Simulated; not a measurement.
## Band-structure calculation of AlIn3Sb4 (part 2 of 2)

Continued. System: AlIn3Sb4 (8 atoms in the cell). Method: DFT, HSE06, plane waves, PAW, no spin polarisation; cutoff 420 eV, 4×4×2 k-mesh, Fermi–Dirac smearing of 0.02 eV. The structure was built on a prototype by a generator; it need not be a known phase. The geometry comes from this level: r2SCAN.

Geometry of the input (Å; fractional positions):
```
4.5673  0.0000  0.0000
0.0000  4.5673  0.0000
0.0000  0.0000  12.9059
Al 0.0000  0.0000  0.0000
Sb 0.0000  0.5000  0.1129
In 0.5000  0.5000  0.2427
Sb 0.5000  0.0000  0.3713
In 0.0000  0.0000  0.5000
Sb 0.0000  0.5000  0.6287
In 0.5000  0.5000  0.7573
Sb 0.5000  0.0000  0.8871
```

Output, continued:
```
--- Forces (eV/Å), atoms counted from 1 ---
  atom   1  Al     0.00000000     0.00000000     0.00000000
  atom   2  Sb     0.00000000     0.00000000     0.00291591
  atom   3  In     0.00000000     0.00000000    -0.00223086
  atom   4  Sb    -0.00000000     0.00000000     0.00195372
  atom   5  In     0.00000000     0.00000000     0.00000000
  atom   6  Sb    -0.00000000     0.00000000    -0.00195372
  atom   7  In     0.00000000     0.00000000     0.00223086
  atom   8  Sb    -0.00000000     0.00000000    -0.00291591
  max |Σ_I F_I| component: 1.74e-23 eV/Å
--- Stress (GPa, compression-positive) ---
        0.006094       0.000000       0.000000
        0.000000       0.006094       0.000000
        0.000000       0.000000      -0.439657
  P = ⅓ Tr σ = -0.1425 GPa (-1.425 kbar)
--- Band table (eV; the first three rows and the last of 12) ---
  k-point 0: bands = ["-24.2215", "-24.2215", "-24.2205", "-24.2205", "-24.2123", "-24.2119", "-24.2119", "-24.2117", "-24.2067", "-24.2067", "-24.2048", "-24.2037", "-24.1946", "-24.1946", "-24.1922", "-24.1914", "-24.1855", "-24.1847", "-24.1794", "-24.1777", "-9.9304", "-9.9077", "-9.8839", "-9.8667", "-9.8667", "-9.8524", "-9.8524", "-9.8366", "-9.8366", "-9.8006", "-9.7948", "-9.7891", "-9.7850", "-9.7835", "-9.7812", "-5.1587", "-4.3936", "-4.3360", "-3.0248", "0.2357", "2.5779", "2.8737", "3.9818", "3.9818", "4.8636", "4.8636", "5.1080", "5.1080", "6.3963", "6.4706", "6.4706", "7.1788", "8.2046", "8.2429", "8.7216", "8.7531", "9.6939"]
  k-point 1: bands = ["-24.2215", "-24.2215", "-24.2205", "-24.2205", "-24.2123", "-24.2119", "-24.2119", "-24.2117", "-24.2067", "-24.2067", "-24.2048", "-24.2037", "-24.1946", "-24.1946", "-24.1921", "-24.1914", "-24.1855", "-24.1847", "-24.1794", "-24.1777", "-9.9307", "-9.9072", "-9.8843", "-9.8668", "-9.8668", "-9.8521", "-9.8521", "-9.8367", "-9.8367", "-9.8003", "-9.7953", "-9.7889", "-9.7850", "-9.7835", "-9.7812", "-4.9967", "-4.9051", "-3.5503", "-3.5343", "0.9199", "1.1751", "4.0727", "4.0727", "4.4702", "4.4702", "4.5316", "4.8281", "5.7999", "5.7999", "6.0071", "6.0071", "8.0440", "8.1879", "8.6956", "8.8538", "8.9517", "9.1973"]
  k-point 2: bands = ["-24.2217", "-24.2214", "-24.2209", "-24.2206", "-24.2121", "-24.2118", "-24.2115", "-24.2110", "-24.2063", "-24.2062", "-24.2040", "-24.2031", "-24.1949", "-24.1948", "-24.1922", "-24.1916", "-24.1851", "-24.1840", "-24.1793", "-24.1781", "-9.9232", "-9.9048", "-9.8821", "-9.8731", "-9.8623", "-9.8578", "-9.8524", "-9.8453", "-9.8407", "-9.7947", "-9.7910", "-9.7876", "-9.7874", "-9.7861", "-9.7844", "-4.7630", "-4.0910", "-4.0432", "-3.0722", "0.3999", "1.4907", "1.6969", "3.1484", "3.6547", "4.3230", "4.9033", "4.9938", "5.0786", "5.3132", "5.3184", "6.2182", "8.4836", "8.7001", "8.8237", "8.8988", "10.3116", "10.4751"]
  k-point 11: bands = ["-24.2227", "-24.2223", "-24.2211", "-24.2205", "-24.2138", "-24.2106", "-24.2089", "-24.2089", "-24.2052", "-24.2052", "-24.2013", "-24.2013", "-24.1981", "-24.1928", "-24.1924", "-24.1924", "-24.1829", "-24.1829", "-24.1793", "-24.1793", "-9.9409", "-9.9409", "-9.8885", "-9.8885", "-9.8397", "-9.8397", "-9.8289", "-9.8285", "-9.8268", "-9.8030", "-9.8013", "-9.7979", "-9.7866", "-9.7823", "-9.7814", "-3.1139", "-3.1139", "-2.9222", "-2.9222", "0.2790", "0.3089", "0.3174", "0.3467", "3.6137", "3.6753", "3.7927", "3.8033", "3.8033", "3.8661", "3.8898", "3.8898", "8.9362", "9.1654", "9.1654", "9.1973", "9.2583", "9.2583"]
```

File bands.tsv:
```
# k_distance	band_0	band_1	band_2	band_3	band_4	band_5	band_6	band_7	band_8	band_9	band_10	band_11	band_12	band_13	band_14	band_15	band_16	band_17	band_18	band_19	band_20	band_21	band_22	band_23	band_24	band_25	band_26	band_27	band_28	band_29	band_30	band_31	band_32	band_33	band_34	band_35	band_36	band_37	band_38	band_39	band_40	band_41	band_42	band_43	band_44	band_45	band_46	band_47	band_48	band_49	band_50	band_51	band_52	band_53	band_54	band_55	band_56
# fermi_ev = 6.831744
# lock_threshold_ev = 1e-6
# [0, 0, 0] at k_distance = 0.000000
# [0, 0.5, 0] at k_distance = 0.687838
# [0.5, 0.5, 0] at k_distance = 1.375676
# [0, 0, 0.5] at k_distance = 2.378420
# [0, 0.5, 0.5] at k_distance = 3.066258
# [0.5, 0.5, 0.5] at k_distance = 3.754096
# levels_relative_to = fermi_ev
# free_energy_ev = -43299.624733
# largest_residual_norms_ev = 1.073e-4 8.609e-5 8.809e-5 9.667e-5 1.083e-4 8.933e-5 8.712e-5 9.450e-5 7.733e-5 7.879e-5 8.285e-5 8.693e-5 8.724e-5 8.142e-5 8.276e-5 8.141e-5 7.392e-5 7.645e-5 1.057e-4 8.909e-5 2.613e-4 2.720e-4 2.310e-4 2.789e-4 2.748e-4 3.007e-4 2.950e-4 3.761e-4 3.068e-4 2.710e-4 3.086e-4 3.701e-4 3.942e-4 3.920e-4 3.922e-4 3.998e-4 3.701e-4 3.409e-4 3.478e-4 9.374e-4 7.579e-4 8.200e-4 8.945e-4 1.195e-3 1.006e-3 1.003e-3 9.708e-4 9.675e-4 1.083e-3 8.899e-4 9.990e-4 1.289e-3 1.104e-3 2.072e-3 1.586e-3 1.748e-3 1.626e-3
0.000000	-31.053281	-31.053281	-31.052217	-31.052217	-31.044065	-31.043632	-31.043632	-31.043424	-31.038443	-31.038403	-31.036513	-31.035473	-31.026322	-31.026322	-31.023894	-31.023101	-31.017230	-31.016469	-31.011137	-31.009458	-16.762177	-16.739486	-16.715665	-16.698451	-16.698451	-16.684139	-16.684139	-16.668305	-16.668305	-16.632300	-16.626589	-16.620863	-16.616759	-16.615242	-16.612913	-11.990430	-11.225349	-11.167746	-9.856500	-6.596040	-4.253850	-3.958040	-2.849955	-2.849955	-1.968124	-1.968124	-1.723756	-1.723756	-0.435456	-0.361174	-0.361174	0.347068	1.372817	1.411173	1.889892	1.921342	2.862187
0.687838	-31.053510	-31.053046	-31.053035	-31.052570	-31.044040	-31.043544	-31.042368	-31.042201	-31.037610	-31.037403	-31.035113	-31.034068	-31.027016	-31.026779	-31.023812	-31.023730	-31.016608	-31.014812	-31.010602	-31.010596	-16.746746	-16.744943	-16.724090	-16.701098	-16.686326	-16.684770	-16.684666	-16.683804	-16.680505	-16.622507	-16.620958	-16.619884	-16.619194	-16.617737	-16.616866	-10.668678	-10.611051	-10.488242	-10.482146	-6.372248	-6.252710	-5.536496	-5.454816	-3.297837	-3.175419	-1.942370	-1.417298	-1.365455	-1.359908	-1.279017	-1.263012	0.801129	0.915186	2.186481	2.547540	3.998420	4.000389
1.375676	-31.054450	-31.054023	-31.052851	-31.052234	-31.045537	-31.042302	-31.040612	-31.040612	-31.036928	-31.036928	-31.033057	-31.033057	-31.029882	-31.024555	-31.024189	-31.024189	-31.014681	-31.014681	-31.011027	-31.011027	-16.772561	-16.772561	-16.720417	-16.720417	-16.671357	-16.671357	-16.660682	-16.660306	-16.658522	-16.634830	-16.633140	-16.629531	-16.617962	-16.614266	-16.613204	-9.947232	-9.947232	-9.751980	-9.751980	-6.605084	-6.579287	-6.452224	-6.422765	-3.469565	-3.376383	-3.211476	-3.211476	-2.784511	-2.717631	-2.717631	-2.650449	1.296037	1.494191	1.494191	1.727576	3.968065	4.171420
2.378420	-31.053265	-31.053265	-31.052208	-31.052208	-31.044058	-31.043619	-31.043619	-31.043414	-31.038438	-31.038397	-31.036508	-31.035462	-31.026310	-31.026310	-31.023880	-31.023100	-31.017224	-31.016464	-31.011130	-31.009450	-16.762395	-16.738931	-16.716002	-16.698551	-16.698551	-16.683894	-16.683894	-16.668408	-16.668408	-16.632026	-16.627075	-16.620615	-16.616750	-16.615220	-16.612917	-11.828421	-11.736877	-10.382034	-10.366054	-5.911857	-5.656627	-2.759035	-2.759035	-2.361583	-2.361583	-2.300103	-2.003689	-1.031867	-1.031867	-0.824657	-0.824657	1.212291	1.356179	1.863861	2.022058	2.119941	2.365530
3.066258	-31.053507	-31.053043	-31.053034	-31.052569	-31.044037	-31.043543	-31.042369	-31.042202	-31.037611	-31.037405	-31.035113	-31.034071	-31.027013	-31.026779	-31.023814	-31.023732	-31.016606	-31.014815	-31.010605	-31.010598	-16.746779	-16.744936	-16.724001	-16.701084	-16.686288	-16.684828	-16.684697	-16.683804	-16.680544	-16.622495	-16.620790	-16.619898	-16.619191	-16.617894	-16.616859	-10.657800	-10.594072	-10.501596	-10.501434	-6.080008	-5.980454	-5.964380	-5.848873	-2.452983	-2.409740	-2.359246	-2.283720	-1.941875	-1.345191	-1.280022	-1.279005	1.639960	1.773469	1.809309	1.903783	3.858959	3.945563
3.754096	-31.054424	-31.054017	-31.052881	-31.052235	-31.045514	-31.042310	-31.040611	-31.040611	-31.036922	-31.036922	-31.033055	-31.033055	-31.029875	-31.024555	-31.024188	-31.024188	-31.014677	-31.014677	-31.011026	-31.011026	-16.772613	-16.772613	-16.720291	-16.720291	-16.671421	-16.671421	-16.660689	-16.660283	-16.658559	-16.634710	-16.633016	-16.629656	-16.618322	-16.613999	-16.613181	-9.945597	-9.945597	-9.753906	-9.753906	-6.552709	-6.522812	-6.514304	-6.485083	-3.218063	-3.156451	-3.039093	-3.028445	-3.028445	-2.965609	-2.941978	-2.941978	2.104435	2.333629	2.333629	2.365548	2.426526	2.426526
```

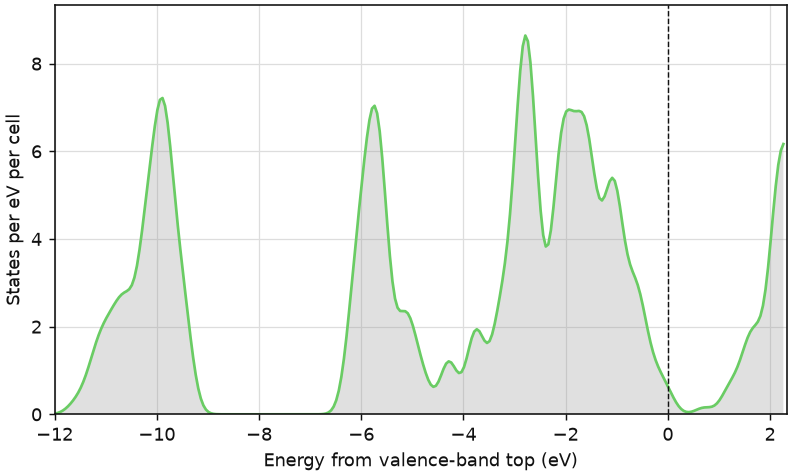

Fig. 1: Density of states (the curve is built from the levels of the k mesh with Gaussians 0.4 eV wide, which also blur the band edges), with energies from the valence-band top. There is a gap of 0.71 eV on the k-point mesh. The curves stop near 1.9 eV above the Fermi level, where the computed bands end. Small ripples come from the finite k-point mesh.

Key numbers:

| quantity | value |
| --- | --- |
| outcome | converged |
| space group (tolerance 0.01 Å) | P-4m2 (115) |
| electrons treated | 102 |
| free energy | −43299.6247 eV |
| Fermi energy | 6.832 eV |
| band gap | 0.71 eV |
| pressure | −0.14 GPa |
| largest force (length of the vector) | 0.003 eV/Å |
| hardware | 4 threads of Intel Xeon (Granite Rapids), 32 GiB of memory available, shared host |
| wall time | 1.8 min (CPU time 6.6 min) |
| peak memory | 5 GiB |

Warnings of the run: the exchange loop's threshold is looser than advised for the stress; the SCF threshold is looser than advised for the printed stress. Spin-orbit coupling is left out, which matters for Sb.
